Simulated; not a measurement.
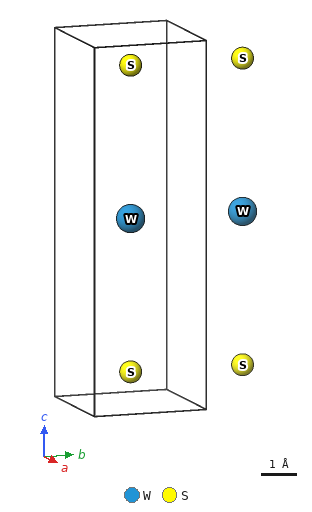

Starting structure of crystalline WS2 (a generated structure, set up in P4/mmm) (coarse preliminary run). A ball-and-stick model of the cell of the calculation, repeated 1 × 2 × 1 with one cell outlined, seen slightly off an axis.

All numbers below come from an electronic-structure code, DFT PBE, scalar-relativistic, plane waves, PAW.

The input:
```yaml
crystal:
  lattice:
    - [3.40621514, 0.0, 0.0]
    - [0.0, 3.40621514, 0.0]
    - [0.0, 0.0, 10.75728372]
  atoms:
    - { symbol: W, position: [0.5, 0.5, 0.5] }
    - { symbol: S, position: [0.5, 0.5, 0.91552355] }
    - { symbol: S, position: [0.5, 0.5, 0.08447645] }
basis:
  ecutwfc: 420
kpoints:
  mp_grid: { grid: [6, 6, 2] }
hamiltonian:
  xc: pbe
scf:
  occupations: { method: gaussian, width: 0.1 }
  lower_state_search: "off"
output:
  forces: true
  stress: true
  eigenvalues: true
relax:
  adjacent_minimum: "off"
  f_tol: 0.04
  max_steps: 70
  cell: { stress_tol: 0.4 }
```

Launched with:
```bash
dft run input.yaml --threads 1 --pin off --max-ram 2048MiB --backend cpu --events-out ev --progress --plain --runs-dir out
```

**Predict the outcome.**

The largest moves relative to the cell, 1.42 Å, are those of S2 and S3. S2 goes along −c. W stays in place. Cell: a = b 3.406 → 2.602 Å (−23.6 %), c 10.757 → 9.237 Å (−14.1 %). Volume −49.9 %. Near-neighbour distances that change, for instance: S2–S3 1.817 → 4.399 Å, W1–S2 4.470 → 2.419 Å, S2–S2 3.406 → 2.602 Å, W1–W1 3.406 → 2.602 Å. New near contacts form: W1–S2 (4.47 → 2.42 Å), W1–S3 (4.47 → 2.42 Å). Near contacts open: S2–S3 (1.82 → 4.40 Å). The space group stays P4/mmm (No. 123). After 21 accepted moves (22 points after the start) the energy has fallen by 2074 meV per atom. Largest force component: 3.1 eV/Å at the start, 0.01 eV/Å at the end. Pressure: −6.20 GPa at the start and 0.08 GPa at the end. At 1 point the geometry stayed and the basis and grid were re-selected for the new cell (energy shift of 0.6 meV per atom at most each time).

History of the run:

| step | E − E(0), meV/atom | largest force component, eV/Å | pressure, GPa | volume, Å³/atom | note |
| --- | --- | --- | --- | --- | --- |
| 0 | 0.00 | 3.1352 | -6.20 | 41.603 |  |
| 1 | -372.88 | 0.3365 | -9.12 | 37.692 |  |
| 2 | -703.40 | 0.3725 | -9.70 | 33.943 |  |
| 3 | -988.52 | 0.2949 | -8.13 | 30.348 |  |
| 4 | -1179.42 | 0.2387 | -3.78 | 26.923 |  |
| 5 | -1217.92 | 1.5803 | 3.62 | 23.622 |  |
| 6 | -1235.78 | 1.1961 | 0.63 | 23.804 |  |
| 7 | -1268.96 | 0.6984 | -0.76 | 22.286 |  |
| 8 | -1318.57 | 0.8290 | -0.20 | 20.497 |  |
| 9 | -1367.53 | 0.6668 | 1.59 | 18.943 |  |
| 10 | -1447.53 | 1.8110 | 0.82 | 18.028 |  |
| 11 | -1590.83 | 2.4213 | 3.86 | 16.701 |  |
| 12 | -1699.93 | 2.3709 | 12.84 | 15.527 |  |
| 13 | -1841.88 | 0.5676 | 9.59 | 15.985 |  |
| 14 | -1953.25 | 0.9744 | 0.52 | 17.434 |  |
| 15 | -2033.30 | 0.1520 | 0.98 | 18.182 |  |
| 16 | -2059.84 | 0.2043 | 0.13 | 18.632 |  |
| 17 | -2068.12 | 0.0011 | 1.05 | 19.060 |  |
| 18 | -2072.57 | 0.0201 | 0.49 | 19.722 |  |
| 19 | -2073.83 | 0.0458 | 0.19 | 20.241 |  |
| 20 | -2074.32 | 0.0096 | 0.10 | 20.502 |  |
| 21 | -2074.53 | 0.0098 | 0.09 | 20.843 |  |
| 22 | -2073.96 | 0.0103 | 0.08 | 20.843 | same geometry, new basis |

The structure at the end:

```
W S
1.0
     2.60182    0.00000    0.00000
     0.00000    2.60182    0.00000
     0.00000    0.00000    9.23677
W S
1 2
Cartesian
  1.3009 1.3009 4.6184
  1.3009 1.3009 7.0373
  1.3009 1.3009 2.1995
```

After the run, drawn alike:

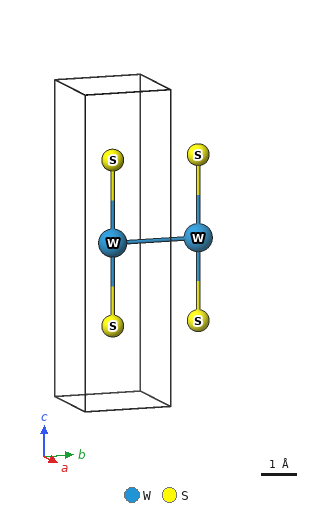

Timing: the PBE cell relaxation behind this (3 atoms in its input) took 64 s (wall time) on one thread of Arm Neoverse V1, with a peak memory of 0.36 GiB. The host was shared, and the program was a development build.
